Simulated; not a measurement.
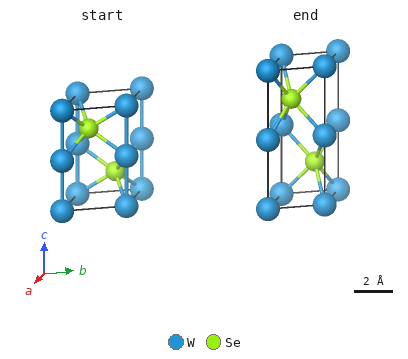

The structure of crystalline WSe (built on the nickel arsenide type) (coarse preliminary run) before (left) and after (right) a relaxation, at one scale.

Style: ball-and-stick. Shown: the cell of the calculation, slightly off an axis.

Method: DFT PBE, scalar-relativistic, plane waves, PAW. (plane-wave cutoff 420 eV; k-point mesh 6 × 6 × 4; occupations gaussian; smearing width 0.1 eV; no spin polarisation; cell and atoms relaxed; force threshold 0.05 eV/Å; at most 80 steps)

What changed between the two?

Answer. Over 11 accepted moves (14 points after the start) the energy falls by 370 meV per atom. All forces vanish by symmetry, so only the cell relaxes. The pressure goes from 32.34 to −0.09 GPa. The line search rejected the trial step at point 12 of the run, counted from 0. The SCF was repeated twice at an unchanged geometry on a basis and grid sized afresh for the cell, which shifted the energy by 5.1 meV per atom at most. The atoms keep their places relative to the cell (all moves are under 0.005 Å). The drawn cell changes as follows: a = b 3.590 → 3.161 Å (−11.9 %), c 5.565 → 7.661 Å (+37.7 %); the volume changes by +6.7 %. Near-neighbour distances that change, for instance: W–W 2.782 → 3.830 Å, W–W 3.590 → 3.161 Å, Se–Se 3.590 → 3.161 Å, Se–W 2.496 → 2.646 Å. Near contacts open, among them: W–W (2.78 → 3.83 Å). Bond angles that change, for instance: W–Se–W 67.7° → 92.8°, Se–W–Se 92.0° → 73.4°, W–Se–W 92.0° → 73.4°. The space group stays P6_3/mmc (No. 194).

Cost: a run of the PBE cell relaxation behind this (4 atoms in its input) took 38 s (wall time) on one thread of Arm Neoverse V2, with a peak memory of 0.35 GiB. The command was `dft run input.yaml --threads 1 --pin off --max-ram 2560MiB --backend cpu --events-out ev --progress --plain --runs-dir out`. The host was shared, so the time is rough. The program was a development build.
